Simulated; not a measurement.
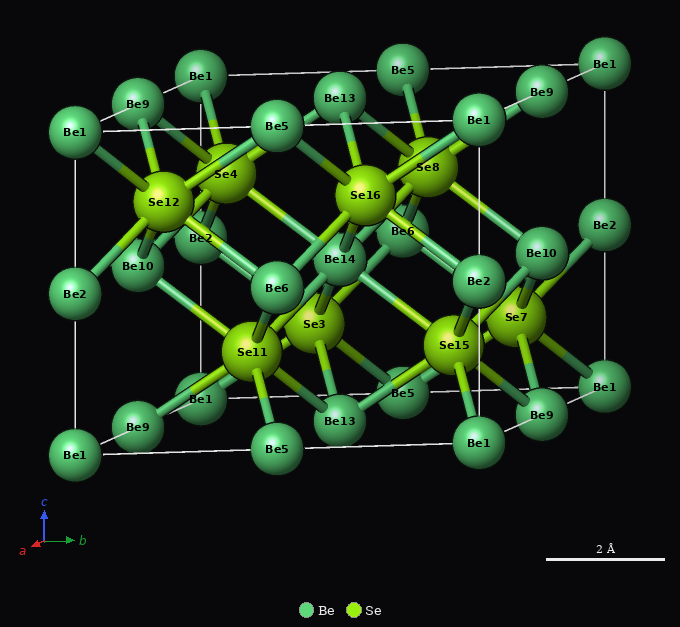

*The structure as given in the input (ball-and-stick view of the cell of the calculation, seen slightly off an axis; atoms are numbered from 1 in the order of the input). An atom can appear more than once, as a periodic image.*

Near neighbours in the periodic cell (some may lie outside the picture): Be has 6 Se at 2.46 Å; Se has 6 Be at 2.46 Å.

## Molecular dynamics, with input and output: BeSe (part 1 of 3)

System: BeSe (16 atoms in the cell).
Method: DFT, r2SCAN, plane waves, PAW.

The structure was built on a prototype by a generator. The run did not end well. The geometry comes from this level: r2SCAN. It belongs to a series of runs on one base structure; here: npt_langevin at 2200 K. Figures and captions count atoms from 1; the log counts them from 0 in places.

Input file
```yaml
crystal:
  lattice:
    - [7.029021746, 0.0, 0.0]
    - [-3.514510873, 6.0873113958, 0.0]
    - [0.0, 0.0, 5.5495459092]
  atoms:
    - { symbol: Be, position: [0.0, 0.0, 0.0] }
    - { symbol: Be, position: [0.0, 0.0, 0.5] }
    - { symbol: Se, position: [0.1666666667, 0.3333333333, 0.25] }
    - { symbol: Se, position: [0.3333333333, 0.1666666667, 0.75] }
    - { symbol: Be, position: [0.0, 0.5, 0.0] }
    - { symbol: Be, position: [0.0, 0.5, 0.5] }
    - { symbol: Se, position: [0.1666666667, 0.8333333333, 0.25] }
    - { symbol: Se, position: [0.3333333333, 0.6666666667, 0.75] }
    - { symbol: Be, position: [0.5, 0.0, 0.0] }
    - { symbol: Be, position: [0.5, 0.0, 0.5] }
    - { symbol: Se, position: [0.6666666667, 0.3333333333, 0.25] }
    - { symbol: Se, position: [0.8333333333, 0.1666666667, 0.75] }
    - { symbol: Be, position: [0.5, 0.5, 0.0] }
    - { symbol: Be, position: [0.5, 0.5, 0.5] }
    - { symbol: Se, position: [0.6666666667, 0.8333333333, 0.25] }
    - { symbol: Se, position: [0.8333333333, 0.6666666667, 0.75] }
kpoints:
  mp_grid: { grid: [3, 3, 2] }
hamiltonian:
  xc: r2scan
scf:
  occupations: { method: fermi_dirac, width: 0.19 }
md:
  ensemble: npt_langevin
  temperature: 2200
  timestep: 2.0
  n_steps: 40
  initial_velocities: maxwell_boltzmann
  seed: 9881
```

Command:
```bash
dft run input.yaml --threads 4 --pin off --max-ram 3686MiB --backend cpu --events-out ev --progress --plain --runs-dir out
```

The program's output
```
Warning: md: disabling space-group detection — thermal motion breaks the input geometry's symmetry, so no spatial operation reduces the k-mesh or symmetrises the density; time reversal is kept, so that k and −k are solved as one point where they differ and the mesh holds both, and exact exchange and, on two spinor components, a DFT+U term hold to it where the run has them: on two components no moment then forms, and a state that bears one, which a typed moment (crystal.atoms[].spin; refused beside efield: under a hybrid functional) reaches, can lie lower, under hf by electronvolts; crystal.symmetry.detect: false (a key that needs symmetry detection or time reversal refuses this as the deck is read) with time_reversal: false beside it drops time reversal too
band count auto-derived: 91 (N_el = 144.0; filled up to band 72; 88 by the electrons, moments and atoms)
Engine: dft, aarch64-unknown-linux-gnu
Pseudopotentials: kind: paw
Pseudopotential: Be, paw, valence charge 2, recommended cutoff 500 eV (meta_gga), Be.paw
Pseudopotential: Se, paw, valence charge 16, recommended cutoff 500 eV (meta_gga), Se.paw
Functional definition: r2SCAN
  parameter k0 = 0.174
  parameter k1 = 0.065
  parameter a1 = 4.9479
  exchange = r2scan_x(k0 = k0, k1 = k1, a1 = a1)
  correlation = r2scan_c
Crystal: 16 atoms, lattice volume = 237.453 Å³
Basis set: ecut = 500 eV (smoothed over ±3.0 %; plane waves to 520.2 eV, density to 2080.8 eV), 6387 PW (Γ), exchange–correlation on 216×216×180 points (64 copies of the dense FFT grid, shifted against one another)
Bands: 91, of which v1, the nominal top of the filled ones, is band 72 counted from 1 (71 counted from 0)
Symmetry: 1 space group operations
k-points: 10 of 18 (time reversal used)
Non-local potential: Be, projectors of the file, l = 0: 2, l = 1: 2, l = 2: 1
Non-local potential: Se, projectors of the file, l = 0: 2, l = 1: 2, l = 2: 3, l = 3: 1
PAW form: soft (Blöchl's): semilocal exchange-correlation on the pseudo side does not see the compensation charge
PAW frozen core: Be, regenerated for the run's functional (the file was generated under x = pbe(κ = 0.804, μ = 0.2195149727645171), c = pbe(β = 0.06672455060314922))
PAW frozen core: Se, regenerated for the run's functional (the file was generated under x = pbe(κ = 0.804, μ = 0.2195149727645171), c = pbe(β = 0.06672455060314922))
PAW one-centre angular grid: Be, 302 points (default); XC on 255 of its mesh's 2635 points in the sphere
PAW one-centre angular grid: Se, 590 points (default); XC on 160 Gauss nodes
Initial density: superposition of atomic densities (neutral atoms: chi_scale 0, normalization atom), corrected by the library's trained network
Initial wavefunctions: pseudopotential atomic-orbital guess
Functional: x = r2scan, c = r2scan; τ floored in thin density (d = 2e-4 eV/Å³)
SCF iter   1: F=—  HF=-44577.170904 eV  |F-HF|=—  |Δ(HF+E_count)|=         —  Δρ=8.24e-3  dr2=2.43e-1  dr2_τ=1.28e-1  ethr=1.77e-3  ⟨swp⟩=9.7  Hψ=4155  notcnv=0
preconditioner: auto → Resta (q_TF=auto, 2.510 Å⁻¹)  ε∞=4.0  [insulator: Δε(μ)=0.740 eV  Ē_g=11.046 eV  σ=0.190 eV  W_gap=0.73  n_scr=70 (ndim 8)  ℏωp=19.3 eV  f_vac=0.000  D(μ)=0.40/eV (n_scr^D=0)  ε∞_Penn≈4.0]
SCF iter   2: F=—  HF=-44577.628183 eV  |F-HF|=—  |Δ(HF+E_count)|=   4.57e-1  Δρ=5.09e-3  dr2=8.72e-2  dr2_τ=6.86e-4  ethr=1.68e-4  ⟨swp⟩=2.8  Hψ=1878  notcnv=0  defer=2
SCF iter   3: F=—  HF=-44577.619718 eV  |F-HF|=—  |Δ(HF+E_count)|=   8.47e-3  Δρ=1.11e-3  dr2=3.50e-3  dr2_τ=1.53e-4  ethr=6.06e-5  ⟨swp⟩=2.1  Hψ=1197  notcnv=0  defer=2
SCF iter   4: F=—  HF=-44577.619406 eV  |F-HF|=—  |Δ(HF+E_count)|=   3.12e-4  Δρ=5.19e-4  dr2=4.11e-4  dr2_τ=2.30e-5  ethr=2.43e-6  ⟨swp⟩=2.0  Hψ=1629  notcnv=0  defer=2
SCF iter   5: F=—  HF=-44577.619467 eV  |F-HF|=—  |Δ(HF+E_count)|=   6.07e-5  Δρ=1.71e-4  dr2=9.60e-5  dr2_τ=1.55e-6  ethr=2.85e-7  ⟨swp⟩=2.0  Hψ=1225  notcnv=0  defer=2
SCF iter   6: F=—  HF=-44577.619489 eV  |F-HF|=—  |Δ(HF+E_count)|=   2.14e-5  Δρ=3.49e-5  dr2=3.69e-6  dr2_τ=1.88e-8  ethr=6.67e-8  ⟨swp⟩=2.0  Hψ=1225  notcnv=0  defer=2
SCF iter   7: F=—  HF=-44577.619544 eV  |F-HF|=—  |Δ(HF+E_count)|=   5.52e-5  Δρ=5.44e-6  dr2=8.86e-8  dr2_τ=8.99e-10  ethr=2.56e-9  ⟨swp⟩=2.0  Hψ=1235  notcnv=0  defer=2
SCF iter   8: F=-44577.619544 eV  HF=-44577.619544 eV  |F-HF|=4.18e-9  |Δ(HF+E_count)|=   2.64e-8  Δρ=1.27e-6  dr2=4.86e-9  dr2_τ=2.18e-10  ethr=1.11e-11  ⟨swp⟩=4.0  Hψ=2727  notcnv=0
SCF 1 converged in 8 iterations: F = -44577.619544 eV  dr2 = 4.86e-9
  greatest PAW one-centre occupation: 1.000 electrons in one spin orbital (limit 2), on the Se atom at site 10 (counted from 0), in its partial waves of l = 2
md step     0: t =     0.00 fs  T =  2062.5 K  F+E_penalty+E_count = -44577.61954371 eV  E_kin = 4.265580 eV  conserved = -44574.39096797 eV  P_inst = 2.0892 GPa  V = 237.4531 Å³  selection 1  (8 SCF iters)
Crystal: 16 atoms, lattice volume = 237.440 Å³
Initial density: handed on by an earlier stage of this run
Initial wavefunctions: those handed on with the density
iter 1 solved again at ethr=1.40e-5 eV; its pass at ethr=3.10e-3 eV (dr2=2.01e-2 eV) is discarded
SCF iter   1: F=—  HF=-44577.598886 eV  |F-HF|=—  |Δ(HF+E_count)|=         —  Δρ=2.59e-3  dr2=2.10e-2  dr2_τ=7.57e-3  ethr=1.40e-5  ⟨swp⟩=1.9  Hψ=4406  notcnv=0
preconditioner: auto → Resta (q_TF=auto, 2.510 Å⁻¹)  ε∞=4.1  [insulator: Δε(μ)=0.761 eV  Ē_g=10.966 eV  σ=0.190 eV  W_gap=0.75  n_scr=70 (ndim 8)  ℏωp=19.3 eV  f_vac=0.000  D(μ)=0.39/eV (n_scr^D=0)  ε∞_Penn≈4.1]
SCF iter   2: F=—  HF=-44577.600761 eV  |F-HF|=—  |Δ(HF+E_count)|=   1.88e-3  Δρ=1.43e-3  dr2=5.42e-3  dr2_τ=5.48e-5  ethr=1.40e-5  ⟨swp⟩=2.0  Hψ=1151  notcnv=0
SCF iter   3: F=—  HF=-44577.600428 eV  |F-HF|=—  |Δ(HF+E_count)|=   3.33e-4  Δρ=2.55e-4  dr2=1.86e-4  dr2_τ=5.40e-6  ethr=3.77e-6  ⟨swp⟩=2.0  Hψ=1161  notcnv=0
SCF iter   4: F=—  HF=-44577.600448 eV  |F-HF|=—  |Δ(HF+E_count)|=   2.00e-5  Δρ=9.32e-5  dr2=2.14e-5  dr2_τ=5.47e-7  ethr=1.29e-7  ⟨swp⟩=2.0  Hψ=1630  notcnv=0
SCF iter   5: F=—  HF=-44577.600443 eV  |F-HF|=—  |Δ(HF+E_count)|=   5.05e-6  Δρ=3.52e-5  dr2=1.88e-6  dr2_τ=6.62e-8  ethr=1.49e-8  ⟨swp⟩=2.0  Hψ=1631  notcnv=0
SCF iter   6: F=—  HF=-44577.600503 eV  |F-HF|=—  |Δ(HF+E_count)|=   6.06e-5  Δρ=1.05e-5  dr2=1.91e-7  dr2_τ=3.20e-9  ethr=1.30e-9  ⟨swp⟩=2.0  Hψ=1631  notcnv=0
SCF iter   7: F=-44577.600504 eV  HF=-44577.600504 eV  |F-HF|=9.01e-9  |Δ(HF+E_count)|=   3.13e-7  Δρ=1.96e-6  dr2=9.87e-9  dr2_τ=1.67e-10  ethr=1.11e-11  ⟨swp⟩=2.4  Hψ=2923  notcnv=0
SCF 2 converged in 7 iterations: F = -44577.600504 eV  dr2 = 9.87e-9
  greatest PAW one-centre occupation: 1.000 electrons in one spin orbital (limit 2), on the Se atom at site 3 (counted from 0), in its partial waves of l = 2
md step     1: t =     2.00 fs  T =  2034.4 K  F+E_penalty+E_count = -44577.60050377 eV  E_kin = 4.207520 eV  conserved = -44574.39083489 eV  P_inst = 2.1392 GPa  V = 237.4402 Å³  selection 1  (7 SCF iters)
[... from here on the SCF iterations and repeated set-up lines of each step are left out, up to the last step ...]
SCF 3 converged in 7 iterations: F = -44577.544517 eV  dr2 = 1.02e-8
md step     2: t =     4.00 fs  T =  1835.8 K  F+E_penalty+E_count = -44577.54451697 eV  E_kin = 3.796765 eV  conserved = -44574.39078491 eV  P_inst = 2.1604 GPa  V = 237.4313 Å³  selection 1  (7 SCF iters)
SCF 4 converged in 7 iterations: F = -44577.449843 eV  dr2 = 9.44e-9
md step     3: t =     6.00 fs  T =  1887.0 K  F+E_penalty+E_count = -44577.44984301 eV  E_kin = 3.902599 eV  conserved = -44574.39137525 eV  P_inst = 2.5239 GPa  V = 237.4444 Å³  selection 1  (7 SCF iters)
SCF 5 converged in 8 iterations: F = -44577.309796 eV  dr2 = 2.98e-9
md step     4: t =     8.00 fs  T =  1885.6 K  F+E_penalty+E_count = -44577.30979614 eV  E_kin = 3.899639 eV  conserved = -44574.39197158 eV  P_inst = 3.0067 GPa  V = 237.3703 Å³  selection 1  (8 SCF iters)
SCF 6 converged in 6 iterations: F = -44577.119375 eV  dr2 = 5.20e-9
md step     5: t =    10.00 fs  T =  1787.4 K  F+E_penalty+E_count = -44577.11937451 eV  E_kin = 3.696655 eV  conserved = -44574.39254044 eV  P_inst = 3.5522 GPa  V = 237.2220 Å³  selection 1  (6 SCF iters)
SCF 7 converged in 6 iterations: F = -44576.885849 eV  dr2 = 4.57e-9
md step     6: t =    12.00 fs  T =  1632.0 K  F+E_penalty+E_count = -44576.88584922 eV  E_kin = 3.375239 eV  conserved = -44574.39219003 eV  P_inst = 4.1668 GPa  V = 237.0191 Å³  selection 1  (6 SCF iters)
SCF 8 converged in 6 iterations: F = -44576.624106 eV  dr2 = 4.00e-9
md step     7: t =    14.00 fs  T =  1449.9 K  F+E_penalty+E_count = -44576.62410591 eV  E_kin = 2.998603 eV  conserved = -44574.39183118 eV  P_inst = 4.8759 GPa  V = 236.7453 Å³  selection 1  (6 SCF iters)
SCF 9 converged in 6 iterations: F = -44576.350290 eV  dr2 = 2.94e-9
md step     8: t =    16.00 fs  T =  1438.2 K  F+E_penalty+E_count = -44576.35029008 eV  E_kin = 2.974503 eV  conserved = -44574.39034582 eV  P_inst = 5.8168 GPa  V = 236.4655 Å³  selection 1  (6 SCF iters)
SCF 10 converged in 6 iterations: F = -44576.104418 eV  dr2 = 3.42e-9
md step     9: t =    18.00 fs  T =  1370.1 K  F+E_penalty+E_count = -44576.10441754 eV  E_kin = 2.833562 eV  conserved = -44574.38926899 eV  P_inst = 6.7208 GPa  V = 236.1514 Å³  selection 1  (6 SCF iters)
SCF 11 converged in 8 iterations: F = -44575.882848 eV  dr2 = 1.50e-9
md step    10: t =    20.00 fs  T =  1361.3 K  F+E_penalty+E_count = -44575.88284791 eV  E_kin = 2.815474 eV  conserved = -44574.38923744 eV  P_inst = 7.6972 GPa  V = 235.7766 Å³  selection 1  (8 SCF iters)
SCF 12 converged in 6 iterations: F = -44575.674142 eV  dr2 = 2.21e-9
md step    11: t =    22.00 fs  T =  1289.4 K  F+E_penalty+E_count = -44575.67414204 eV  E_kin = 2.666636 eV  conserved = -44574.38900738 eV  P_inst = 8.6157 GPa  V = 235.3660 Å³  selection 1  (6 SCF iters)
SCF 13 converged in 6 iterations: F = -44575.510074 eV  dr2 = 5.27e-9
md step    12: t =    24.00 fs  T =  1363.3 K  F+E_penalty+E_count = -44575.51007432 eV  E_kin = 2.819468 eV  conserved = -44574.39046318 eV  P_inst = 9.5523 GPa  V = 234.9479 Å³  selection 1  (6 SCF iters)
SCF 14 converged in 6 iterations: F = -44575.412601 eV  dr2 = 1.03e-8
md step    13: t =    26.00 fs  T =  1299.0 K  F+E_penalty+E_count = -44575.41260113 eV  E_kin = 2.686600 eV  conserved = -44574.39488343 eV  P_inst = 10.1618 GPa  V = 234.5647 Å³  selection 1  (6 SCF iters)
SCF 15 converged in 6 iterations: F = -44575.328466 eV  dr2 = 2.28e-9
md step    14: t =    28.00 fs  T =  1333.9 K  F+E_penalty+E_count = -44575.32846599 eV  E_kin = 2.758740 eV  conserved = -44574.39591585 eV  P_inst = 10.7089 GPa  V = 234.2828 Å³  selection 1  (6 SCF iters)
SCF 16 converged in 6 iterations: F = -44575.212715 eV  dr2 = 3.24e-9
md step    15: t =    30.00 fs  T =  1173.9 K  F+E_penalty+E_count = -44575.21271474 eV  E_kin = 2.427772 eV  conserved = -44574.39120225 eV  P_inst = 10.9737 GPa  V = 234.0719 Å³  selection 1  (6 SCF iters)
SCF 17 converged in 6 iterations: F = -44575.114147 eV  dr2 = 4.21e-9
md step    16: t =    32.00 fs  T =  1263.6 K  F+E_penalty+E_count = -44575.11414710 eV  E_kin = 2.613308 eV  conserved = -44574.39142791 eV  P_inst = 11.3319 GPa  V = 233.9028 Å³  selection 1  (6 SCF iters)
SCF 18 converged in 6 iterations: F = -44575.066397 eV  dr2 = 6.05e-9
md step    17: t =    34.00 fs  T =  1299.1 K  F+E_penalty+E_count = -44575.06639683 eV  E_kin = 2.686763 eV  conserved = -44574.39105622 eV  P_inst = 11.4872 GPa  V = 233.7557 Å³  selection 1  (6 SCF iters)
SCF 19 converged in 6 iterations: F = -44575.103686 eV  dr2 = 7.23e-9
md step    18: t =    36.00 fs  T =  1303.9 K  F+E_penalty+E_count = -44575.10368621 eV  E_kin = 2.696658 eV  conserved = -44574.38990602 eV  P_inst = 11.4116 GPa  V = 233.6077 Å³  selection 1  (6 SCF iters)
SCF 20 converged in 6 iterations: F = -44575.212617 eV  dr2 = 4.73e-9
md step    19: t =    38.00 fs  T =  1398.2 K  F+E_penalty+E_count = -44575.21261691 eV  E_kin = 2.891600 eV  conserved = -44574.39198076 eV  P_inst = 11.2867 GPa  V = 233.4535 Å³  selection 1  (6 SCF iters)
SCF 21 converged in 7 iterations: F = -44575.348098 eV  dr2 = 7.99e-9
md step    20: t =    40.00 fs  T =  1633.5 K  F+E_penalty+E_count = -44575.34809837 eV  E_kin = 3.378243 eV  conserved = -44574.39557661 eV  P_inst = 11.2852 GPa  V = 233.3195 Å³  selection 1  (7 SCF iters)
SCF 22 converged in 6 iterations: F = -44575.494286 eV  dr2 = 4.02e-9
md step    21: t =    42.00 fs  T =  1877.4 K  F+E_penalty+E_count = -44575.49428575 eV  E_kin = 3.882786 eV  conserved = -44574.39965672 eV  P_inst = 11.2941 GPa  V = 233.2396 Å³  selection 1  (6 SCF iters)
SCF 23 converged in 6 iterations: F = -44575.612219 eV  dr2 = 5.59e-9
md step    22: t =    44.00 fs  T =  2042.8 K  F+E_penalty+E_count = -44575.61221862 eV  E_kin = 4.224735 eV  conserved = -44574.40087996 eV  P_inst = 11.3065 GPa  V = 233.1631 Å³  selection 1  (6 SCF iters)
SCF 24 converged in 6 iterations: F = -44575.681952 eV  dr2 = 3.43e-9
md step    23: t =    46.00 fs  T =  2015.7 K  F+E_penalty+E_count = -44575.68195185 eV  E_kin = 4.168786 eV  conserved = -44574.40188647 eV  P_inst = 11.2572 GPa  V = 233.0645 Å³  selection 1  (6 SCF iters)
SCF 25 converged in 6 iterations: F = -44575.686447 eV  dr2 = 5.20e-9
md step    24: t =    48.00 fs  T =  2005.5 K  F+E_penalty+E_count = -44575.68644745 eV  E_kin = 4.147669 eV  conserved = -44574.40001196 eV  P_inst = 11.3940 GPa  V = 232.9841 Å³  selection 1  (6 SCF iters)
SCF 26 converged in 6 iterations: F = -44575.617674 eV  dr2 = 4.02e-9
md step    25: t =    50.00 fs  T =  1971.5 K  F+E_penalty+E_count = -44575.61767357 eV  E_kin = 4.077386 eV  conserved = -44574.39965400 eV  P_inst = 11.6626 GPa  V = 232.9354 Å³  selection 1  (6 SCF iters)
SCF 27 converged in 6 iterations: F = -44575.478933 eV  dr2 = 4.85e-9
md step    26: t =    52.00 fs  T =  2054.4 K  F+E_penalty+E_count = -44575.47893336 eV  E_kin = 4.248823 eV  conserved = -44574.40070441 eV  P_inst = 12.1452 GPa  V = 232.9173 Å³  selection 1  (6 SCF iters)
SCF 28 converged in 6 iterations: F = -44575.290835 eV  dr2 = 7.34e-9
```

Run time: the r2SCAN dynamics run behind this (16 atoms in its input) was stopped at its time limit after 7.6 min of wall time on 4 threads of Arm Neoverse V1, with a peak memory of 1.4 GiB. The host was shared with other jobs. The program was a development build.
